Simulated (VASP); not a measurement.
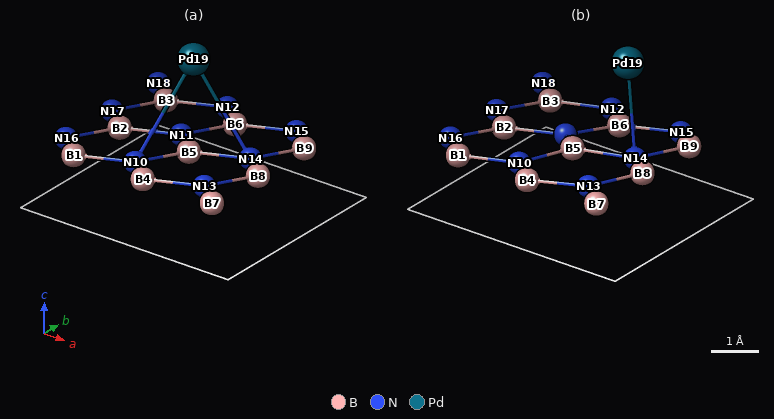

The structure of a slab of composition B₉PdN₉ before (left) and after (right) a relaxation, at one scale.

A ball-and-stick model of the cell of the calculation, outlined in the plane, without the vacuum (origin shifted), seen slightly off an axis.

The run lets the atoms move in a fixed cell.

Computed with VASP 6.6.1, Kohn-Sham DFT of a periodic cell, PBE, VASP PAW PBE potentials, recommended.

Input
```
SYSTEM = B9PdN9
PREC     = Accurate       ! precision mode
ENCUT    = 520            ! plane-wave cutoff, eV
EDIFF    = 1E-7           ! SCF threshold, eV
ISMEAR   = -1             ! smearing method
SIGMA    = 0.02           ! smearing width, eV
LREAL    = Auto         
LASPH    = .True.         ! aspherical terms in the spheres
NELM     = 100            ! most SCF steps
ALGO     = Fast           ! electronic algorithm
ISIF     = 2              ! what is computed and relaxed
LWAVE    = .False.        ! write WAVECAR
LCHARG   = .False.        ! write CHGCAR
GGA      = PE             ! functional
IBRION   = 2              ! ionic algorithm
NSW      = 80             ! ionic steps
EDIFFG   = -0.03          ! ionic threshold
```

Launched with:
```bash
cat potpaw_PBE.64/B/POTCAR potpaw_PBE.64/N/POTCAR potpaw_PBE.64/Pd/POTCAR > POTCAR
mpirun -np 1 vasp_std > vasp.out
```

Summarise the run.

Answer. The run was cut off at its time limit before it had confirmed the relaxation, so the last structure need not be the relaxed one. After 72 geometry steps the energy has fallen by 0.262 eV per cell of the calculation. The largest force component goes from 0.97 to 0.12 eV/Å. Pd19 moves most relative to the layer's centre: 1.03 Å within the plane. By element the largest moves are Pd 1.03 Å, B 0.11 Å, N 0.07 Å. The lattice vectors keep their values. Some distances before and after: N10–Pd19 2.569 → 3.205 Å, N14–Pd19 2.529 → 2.137 Å, B5–N14 1.449 → 1.472 Å, B1–N10 1.449 → 1.443 Å. Bond angles that change, for instance: B9–N14–Pd19 112.2° → 91.5°, B5–N14–Pd19 63.0° → 83.3°, B8–N14–Pd19 94.4° → 89.0°.

The PBE relaxation behind this (19 atoms in its input) was stopped at its time limit after 89 min of wall time on one MPI rank of Intel Xeon 6975P-C (Granite Rapids). The host was shared with other jobs.
